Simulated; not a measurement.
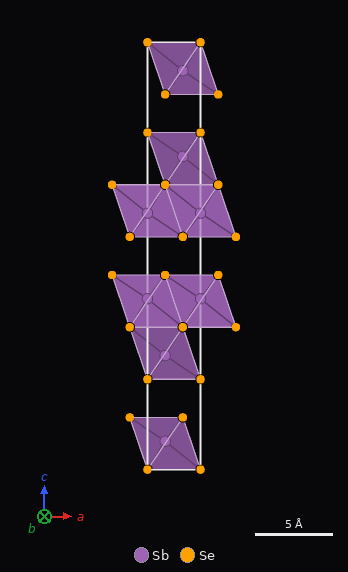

This is the input geometry for a relaxation of a crystal of Sb2Se3 (built on the tetradymite type). The picture is a polyhedral view of the conventional cell (3 times the calculation's cell), seen along the b axis. Lengths and directions refer to the drawn axes.

Level of theory: DFT, r2SCAN+rVV10, plane waves, PAW.

Input file:
```yaml
crystal:
  lattice:
    - [2.012797912, 1.1620894163, 9.3533255668]
    - [-2.012797912, 1.1620894163, 9.3533255668]
    - [0.0, -2.3241788326, 9.3533255668]
  atoms:
    - { symbol: Sb, position: [0.3997420428, 0.3997420428, 0.3997420428] }
    - { symbol: Sb, position: [0.6002579572, 0.6002579572, 0.6002579572] }
    - { symbol: Se, position: [0.2112520654, 0.2112520654, 0.2112520654] }
    - { symbol: Se, position: [0.7887479346, 0.7887479346, 0.7887479346] }
    - { symbol: Se, position: [0.0, 0.0, 0.0] }
kpoints:
  mp_grid: { grid: [6, 6, 6] }
hamiltonian:
  xc: r2scan
  dispersion: rvv10
scf:
  occupations: { method: fermi_dirac, width: 0.02 }
relax:
  f_tol: 0.005
  cell: {}
output:
  write_density: true
  write_potential: true
  elf: true
  volumetric_format: npy
```

Run as
```bash
dft run input.yaml --threads 2 --pin off --max-ram 20275MiB --backend cpu --events-out ev --progress --plain --runs-dir out
```

**Predict the outcome.**

The energy falls by 26.5 meV per cell of the calculation in 5 accepted moves (6 points after the start). Largest force component: 0.22 eV/Å at the start, 0.0013 eV/Å at the end. The pressure goes from 0.51 to 0.00 GPa. The SCF was repeated once at an unchanged geometry on a basis and grid sized afresh for the cell, which shifted the energy by 0.2 meV per cell of the calculation at most. The largest moves relative to the cell, 0.12 Å, are those of Se3 and Se4. Se4 goes along −c. Largest moves by element: Se 0.12 Å, Sb 0.05 Å. The drawn cell changes as follows: a = b unchanged at 4.026 Å, c 28.060 → 28.991 Å (+3.3 %); the volume changes by +3.4 %. Some distances before and after: Sb1–Se4 2.800 → 2.792 Å, Sb1–Se5 2.979 → 2.987 Å. The space group stays R-3m (No. 166).

Final geometry:

```
CELL_PARAMETERS angstrom
2.01318 1.16231 9.66382
-2.01318 1.16231 9.66382
0.00000 -2.32463 9.66382
ATOMIC_POSITIONS crystal
Sb 0.39801 0.39801 0.39801
Sb 0.60199 0.60199 0.60199
Se 0.21528 0.21528 0.21528
Se 0.78472 0.78472 0.78472
Se 0.00000 0.00000 0.00000
```

After the run, drawn alike:

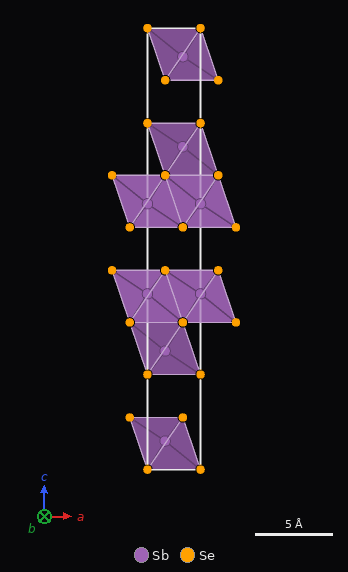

Cost: a run of the r2SCAN+rVV10 relaxation behind this (5 atoms in its input) took 1.7 min of wall time on 2 threads of AMD EPYC 7R13 (Zen 3), with a peak memory of 1.3 GiB. The host was shared, so the time is rough. The program was a development build.
